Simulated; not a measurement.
## In32P32: single-point calculation (part 2 of 2)

In32P32 (64 atoms in the cell); DFT, HSE06, PAW, plane waves; cutoff 420 eV, 1×1×1 k-mesh, Fermi–Dirac smearing of 0.01 eV. The structure was built on a prototype by a generator.

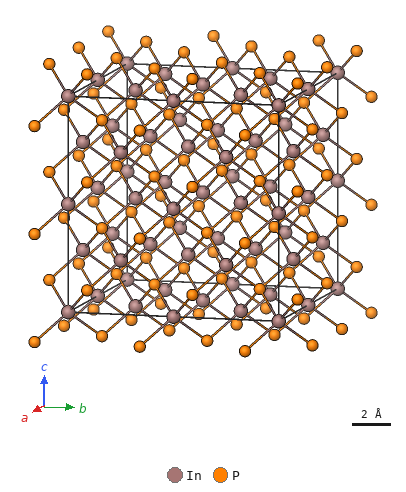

Fig. 1: The structure as given in the input (ball-and-stick view of the cell of the calculation, seen slightly off an axis; bonded neighbours outside the cell are drawn too).

```
hybrid outer 2: dexx = +9.833e-6 eV, tail = 2.35e-7 eV, Δε = 9.29e-4 eV (about 3.44e-5 eV left of the loop's levels)
NSCF: frozen V_eff on 1 k-points
hybrid SCF converged: 2 outer / 9 inner (+5 warm-up), last move |dexx| = 9.83e-6 eV, tail = 2.35e-7 eV
Stability not checked: this state was not tested for a lower state beside it, because the functional holds exact exchange (a hybrid, or Hartree-Fock), whose exchange loop this test does not read (fock_operator; see scf.lower_state_search)
Free energy (F): -203469.144562 eV
Harris-Foulkes:  -203469.144562 eV  (|F-HF|=3.14e-8)
Internal energy: -203469.144562 eV  (E = F + TS)
E sigma→0 (E₀):  -203469.144562 eV
Fermi energy:    7.180877 eV
--- Per-component energies (eV) ---
  E_band       = -2640.850716
  E_kinetic    = 10041.009402
  E_local      = -45027.530942  (includes V_loc(G=0)·N_el)
  E_nonlocal   = 12839.956614
  E_hartree    = 17806.742186
  E_xc         = -7061.750710
  E_vxc        = -4104.617336  (∫ρ·V_xc dr)
  E_exx        = -1295.801048  (= α·E_x^exact, valence–valence)
  E_paw        = -151884.143005  (= ΣΔE_a)
  E_vpaw       = -9411.511889  (= ΣTr[D̂ρ^β])
  E_aug_tail   = 0.000957  (compensation charges beyond the density's cutoff)
  E_ewald      = -38901.566482
  E_core_change = 13.938450  (= ΣΔE_core)
  E_smearing   = -0.000000  (= −TS)
  E_closure    = 0.000016  (closes the sum)
  Σ components = -203469.144562   (vs F -203469.144562, Δ=0.00e0)
--- Forces (eV/Å), atoms counted from 1 ---
  atom   1  In     0.00000000    -0.00000000    -0.00000000
  atom   2  In    -0.00000000    -0.00000000     0.00000000
  atom   3  In     0.00000000    -0.00000000     0.00000000
  atom   4  In     0.00000000    -0.00000000     0.00000000
  atom   5  In     0.00000000     0.00000000    -0.00000000
  atom   6  In    -0.00000000    -0.00000000     0.00000000
  atom   7  In     0.00000000     0.00000000    -0.00000000
  atom   8  In     0.00000000    -0.00000000     0.00000000
  atom   9  In     0.00000000     0.00000000    -0.00000000
  atom  10  In    -0.00000000    -0.00000000    -0.00000000
  atom  11  In     0.00000000    -0.00000000     0.00000000
  atom  12  In    -0.00000000     0.00000000     0.00000000
  atom  13  In     0.00000000     0.00000000    -0.00000000
  atom  14  In    -0.00000000    -0.00000000    -0.00000000
  atom  15  In    -0.00000000    -0.00000000    -0.00000000
  atom  16  In    -0.00000000    -0.00000000    -0.00000000
  atom  17  In    -0.00000000     0.00000000    -0.00000000
  atom  18  In     0.00000000     0.00000000    -0.00000000
  atom  19  In     0.00000000     0.00000000    -0.00000000
  atom  20  In    -0.00000000     0.00000000    -0.00000000
  atom  21  In    -0.00000000     0.00000000     0.00000000
  atom  22  In    -0.00000000     0.00000000     0.00000000
  atom  23  In     0.00000000     0.00000000    -0.00000000
  atom  24  In    -0.00000000     0.00000000    -0.00000000
  atom  25  In    -0.00000000    -0.00000000    -0.00000000
  atom  26  In    -0.00000000    -0.00000000    -0.00000000
  atom  27  In     0.00000000     0.00000000     0.00000000
  atom  28  In    -0.00000000    -0.00000000    -0.00000000
  atom  29  In    -0.00000000     0.00000000    -0.00000000
  atom  30  In     0.00000000    -0.00000000     0.00000000
  atom  31  In    -0.00000000     0.00000000    -0.00000000
  atom  32  In    -0.00000000    -0.00000000     0.00000000
  atom  33  P      0.00000000    -0.00000000    -0.00000000
  atom  34  P     -0.00000000    -0.00000000    -0.00000000
  atom  35  P      0.00000000    -0.00000000    -0.00000000
  atom  36  P      0.00000000    -0.00000000    -0.00000000
  atom  37  P     -0.00000000    -0.00000000     0.00000000
  atom  38  P      0.00000000     0.00000000    -0.00000000
  atom  39  P     -0.00000000    -0.00000000    -0.00000000
  atom  40  P      0.00000000     0.00000000    -0.00000000
  atom  41  P     -0.00000000    -0.00000000    -0.00000000
  atom  42  P     -0.00000000    -0.00000000     0.00000000
  atom  43  P      0.00000000    -0.00000000    -0.00000000
  atom  44  P      0.00000000    -0.00000000     0.00000000
  atom  45  P     -0.00000000     0.00000000     0.00000000
  atom  46  P     -0.00000000     0.00000000     0.00000000
  atom  47  P      0.00000000    -0.00000000     0.00000000
  atom  48  P      0.00000000    -0.00000000     0.00000000
  atom  49  P      0.00000000    -0.00000000    -0.00000000
  atom  50  P      0.00000000    -0.00000000    -0.00000000
  atom  51  P     -0.00000000    -0.00000000    -0.00000000
  atom  52  P      0.00000000    -0.00000000     0.00000000
  atom  53  P      0.00000000    -0.00000000    -0.00000000
  atom  54  P      0.00000000    -0.00000000    -0.00000000
  atom  55  P     -0.00000000    -0.00000000     0.00000000
  atom  56  P      0.00000000     0.00000000     0.00000000
  atom  57  P     -0.00000000    -0.00000000     0.00000000
  atom  58  P     -0.00000000    -0.00000000     0.00000000
  atom  59  P      0.00000000    -0.00000000    -0.00000000
  atom  60  P      0.00000000    -0.00000000    -0.00000000
  atom  61  P     -0.00000000    -0.00000000    -0.00000000
  atom  62  P     -0.00000000     0.00000000     0.00000000
  atom  63  P      0.00000000    -0.00000000     0.00000000
  atom  64  P      0.00000000    -0.00000000    -0.00000000
  max |Σ_I F_I| component: 2.83e-22 eV/Å
--- Band table (eV) ---
  k-point 0: bands = ["-9.6600", "-9.6600", "-9.6600", "-9.6277", "-9.6277", "-9.6277", "-9.6277", "-9.6277", "-9.6277", "-9.5942", ... 142 levels left out ..., "-9.3150", "-9.3150", "-9.3150", "-9.3150", "-9.3150", "-9.2990", "-9.2990", "-9.2990", "-6.1866", "-5.2263", "-5.2263", "-5.2263", "-5.2263", "-5.2263", "-5.2263", "-4.4882", "-4.4882", "-4.4882", "-4.4882", "-4.4882", "-4.4882", "-4.4882", "-4.4882", "-4.4882", "-4.4882", "-4.4882", "-4.4882", "-4.3555", "-4.3555",
      "-4.3555", "-4.3555", "-3.6528", "-3.6528", "-3.6528", "-3.5764", "-3.5764", "-3.5764", "-3.5764", "-3.5764", "-3.5764", "0.2616", "0.2616", "0.2616", "0.2708", "0.2708", "0.2708", "0.2708", "0.4402", "0.4402", "0.4402", "0.4402", "0.4402", "0.4402", "1.3353", "1.3353", "1.3353", "1.3353", "1.3353", "1.3353", "1.3353", "1.3353", "1.3353", "1.3353", "1.3353", "1.3353", "2.9234", "2.9234", "2.9234", "2.9234",
      "2.9234", "2.9234", "3.2781", "3.2781", "3.2781", "3.2781", "3.2781", "3.2781", "3.3546", "3.3546", "3.3546", "3.3546", "3.3546", "3.3546", "3.4465", "3.4465", "3.4465", "3.4465", "3.4465", "3.4465", "3.4465", "3.4465", "3.4465", "3.4465", "3.4465", "3.4465", "3.9480", "3.9480", "3.9480", "3.9480", "3.9480", "3.9480", "4.9415", "4.9415", "4.9415", "4.9415", "4.9415", "4.9415", "4.9415", "4.9415",
      "4.9415", "4.9415", "4.9415", "4.9415", "5.3458", "5.3458", "5.3458", "5.3458", "5.3458", "5.3458", "5.3458", "5.3458", "5.3458", "5.3458", "5.3458", "5.3458", "5.3999", "5.3999", "5.3999", "5.3999", "5.3999", "5.3999", "5.3999", "5.3999", "6.4432", "6.4432", "6.4432", "7.9075", "8.6904", "8.6904", "8.6904", "8.6904", "8.8322", "8.8322", "8.8322", "9.4453", "9.4453", "9.4453", "9.6500", "9.6500",
      "9.6500", "9.6500", "9.6500", "9.6500", "10.2676", "10.2676", "10.2676", "10.2676", "10.2676", "10.2676", "10.2676", "10.2676", "10.2676", "10.2676", "10.2676", "10.2676", "10.3762", "10.3762", "10.3762", "10.3762", "10.3762", "10.3762", "11.3529", "11.3529", "11.3529", "11.4816", "11.4816", "11.4816", "11.4816", "11.4816", "11.4816", "11.7956", "11.7956", "11.7956", "11.7956", "11.7956", "11.7956", "12.0874", "12.0874", "12.0874",
      "12.0874", "12.0874", "12.0874", "12.0874", "12.0874", "12.3955", "12.3955", "12.3955", "12.3955", "12.3955", "12.3955"]
--- Löwdin populations: 64 sites ---
  site symbol       q [e]
     0     In     12.6332
     1     In     12.6332
     2     In     12.6332
     3     In     12.6332
     4     In     12.6332
     5     In     12.6332
     6     In     12.6332
     7     In     12.6332
     8     In     12.6332
     9     In     12.6332
    10     In     12.6332
    11     In     12.6332
    12     In     12.6332
    13     In     12.6332
    14     In     12.6332
    15     In     12.6332
    16     In     12.6332
    17     In     12.6332
    18     In     12.6332
    19     In     12.6332
    20     In     12.6332
    21     In     12.6332
    22     In     12.6332
    23     In     12.6332
    24     In     12.6332
    25     In     12.6332
    26     In     12.6332
    27     In     12.6332
    28     In     12.6332
    29     In     12.6332
    30     In     12.6332
    31     In     12.6332
    32      P      5.3232
    33      P      5.3232
    34      P      5.3232
    35      P      5.3232
    36      P      5.3232
    37      P      5.3232
    38      P      5.3232
    39      P      5.3232
    40      P      5.3232
    41      P      5.3232
    42      P      5.3232
    43      P      5.3232
    44      P      5.3232
    45      P      5.3232
    46      P      5.3232
    47      P      5.3232
    48      P      5.3232
    49      P      5.3232
    50      P      5.3232
    51      P      5.3232
    52      P      5.3232
    53      P      5.3232
    54      P      5.3232
    55      P      5.3232
    56      P      5.3232
    57      P      5.3232
    58      P      5.3232
    59      P      5.3232
    60      P      5.3232
    61      P      5.3232
    62      P      5.3232
    63      P      5.3232
  spilling = 0.002424 (of n_electrons = 576.000000)
```

### Key numbers

| quantity | value |
| --- | --- |
| outcome | converged |
| space group (tolerance 0.01 Å) | F-43m (216) |
| electrons treated | 576 |
| free energy | −203469.1446 eV |
| Fermi energy | 7.181 eV |
| largest force (length of the vector) | under 0.001 eV/Å |
| wall time | 39 s (CPU time 2.4 min) |
| peak memory | 5.3 GiB |

### Remarks

The k-point mesh may be coarse for a cell of this size, so the results may not be converged.
